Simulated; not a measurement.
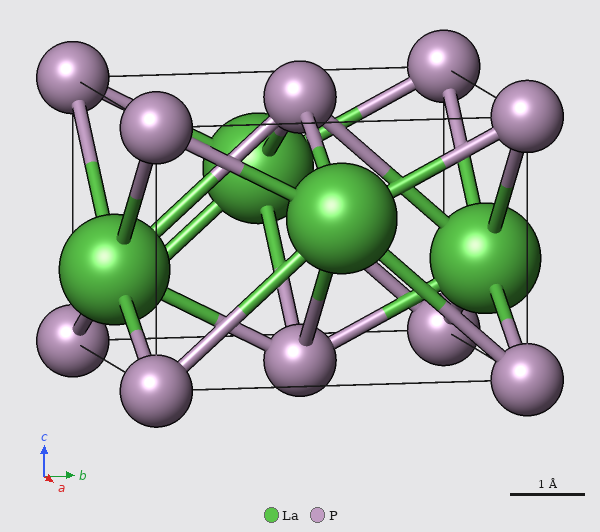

This is crystalline LaP (built on the PbO type). Style: ball-and-stick. Shown: the cell of the calculation, slightly off an axis.

Level of theory: DFT PBEsol, scalar-relativistic, plane waves, PAW. Set-up: plane-wave cutoff 420 eV; k-point mesh 6 × 6 × 8; occupations gaussian; smearing width 0.05 eV; no spin polarisation.

Change: The cell is strained by −1.0 % along b and none across it (volume −1.0 %), the atoms keeping their fractional coordinates. No relaxation follows.

### What is the effect?

The energy rises by 1.1 meV per atom. Pressure: 0.0 GPa before, 0.9 GPa after. The principal stresses (compression positive) are 1.4 GPa along b, 0.8 GPa along a, 0.5 GPa along c. The largest forces, 0.057 eV/Å, act on 2 P atoms of the calculation's cell. It is metallic before and after. Some distances before and after: La–P 2.893 → 2.870 to 2.893 Å, La–P 3.441 → 3.422 to 3.441 Å. The space group (tolerance 0.01 Å) goes from P4/nmm (No. 129) to Pmmn (No. 59).

Wall time of the runs with 4 atoms in the input: PBEsol single point, 3.1 s; PBEsol cell relaxation, 10 s. They ran on 4 threads (processor not recorded). Each time covers all that its run computed. The program was a development build.
